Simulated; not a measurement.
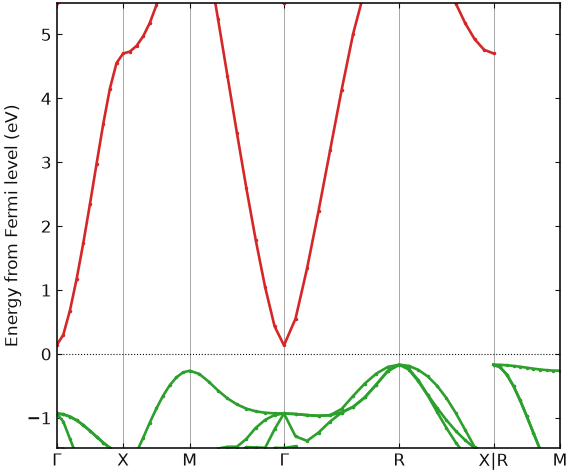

Band structure. Energies are counted from the Fermi level.

Question: What lattice type does the k path imply?

Answer: A simple cubic lattice: the path Γ–X–M–Γ–R–X|R–M runs through the special points of its Brillouin zone.

System: cubic perovskite-type SrGeO3, space group Pm-3m (No. 221), 5 atoms in the cell, relaxed with r2SCAN.

```cif
data_structure
_symmetry_space_group_name_H-M 'P 1'
_symmetry_Int_Tables_number 1
_cell_length_a 3.8028
_cell_length_b 3.8028
_cell_length_c 3.8028
_cell_angle_alpha 90.000
_cell_angle_beta 90.000
_cell_angle_gamma 90.000
_cell_volume 54.99
loop_
_atom_site_label
_atom_site_type_symbol
_atom_site_fract_x
_atom_site_fract_y
_atom_site_fract_z
_atom_site_occupancy
Sr1 Sr 0.00000 0.00000 0.00000 1
Ge1 Ge 0.50000 0.50000 0.50000 1
O1 O 0.50000 0.00000 0.50000 1
O2 O 0.50000 0.50000 0.00000 1
O3 O 0.00000 0.50000 0.50000 1
```

PBE, built-in PAW set, no spin polarisation, no spin-orbit coupling, 6×6×6 k mesh, 420 eV cutoff, Fermi-Dirac smearing of 0.02 eV.

Question: Is there a gap? Give its size, its kind and where the band edges lie.

Answer: The bands leave a gap. The gap along this path is 0.30 eV and indirect, from the valence-band top at R to the conduction-band bottom at Γ; the smallest direct gap is 1.07 eV, at Γ. At M the top valence band lies only 0.10 eV lower.

LDA, GGA and most meta-GGA functionals understate gaps. The cell is at 7 GPa in this functional. The cell was built by a generator and needn't be a form met in nature.

The PBE band structure behind this (5 atoms in its input) took 2.4 s of wall time on 2 threads of AMD EPYC 7R13 (Zen 3), with a peak memory of 0.35 GiB. Command: `dft run input.yaml --threads 2 --pin off --max-ram 29491MiB --backend cpu --events-out ev --progress --plain --runs-dir out`. The host was shared, so the time is rough. The program was a development build.
